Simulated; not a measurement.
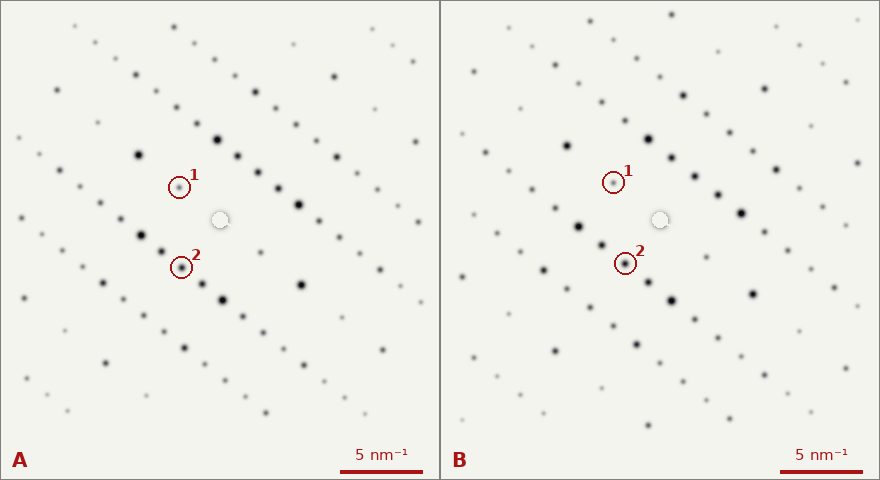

Kinematic electron diffraction patterns (120 kV, B = 0.5 Å², same scale) along [110] of the run's own cell, for the start and the end of one relaxation of VP with DFT PBEsol, scalar-relativistic, plane waves, PAW. k mesh 12×12×6. The start is a generated model structure, and the relaxation ends in the nearest stationary point of its symmetry, not necessarily the ground state. Spot 1 is 0 0 -2 and spot 2 is -1 1 0 in both.

Start structure:

```yaml
crystal:
  lattice:
    - [3.36481, 0.00000, 0.00000]
    - [-1.68240, 2.91401, 0.00000]
    - [0.00000, 0.00000, 5.47930]
  atoms:
    - { symbol: V, position: [0.00000, 0.00000, 0.00000] }
    - { symbol: P, position: [0.33333, 0.66667, 0.25000] }
    - { symbol: V, position: [0.00000, 0.00000, 0.50000] }
    - { symbol: P, position: [0.66667, 0.33333, 0.75000] }
```

### Which pattern belongs to the start structure, and which to the relaxed one?

B is the start: its cell gives d(1) = 2.740 Å, d(2) = 2.914 Å and an angle of 90.0°. A is the relaxed structure, with d(1) = 3.129 Å (+14.2 %), d(2) = 2.669 Å (-8.4 %) and 90.0°.

### Summarise the relaxation behind the change.

The volume changed by -4.2 % to 12.87 Å³ an atom; the fractional coordinates hardly changed; the space group stayed P6_3/mmc (No. 194); the free energy fell by 120 meV an atom. Relaxed cell: a = 3.081 Å, b = 3.081 Å, c = 6.258 Å, α = 90.00°, β = 90.00°, γ = 120.00°.

Time and hardware: the PBEsol cell relaxation behind this (4 atoms in its input) took 9.3 s on 2 threads of AMD EPYC 9R45 (Zen 5), with a peak memory of 0.54 GiB. The command was `dft run input.yaml --threads 2 --pin off --max-ram 4096MiB --backend cpu --events-out ev --progress --plain --runs-dir out`. The host was shared with other jobs. The program was a development build.
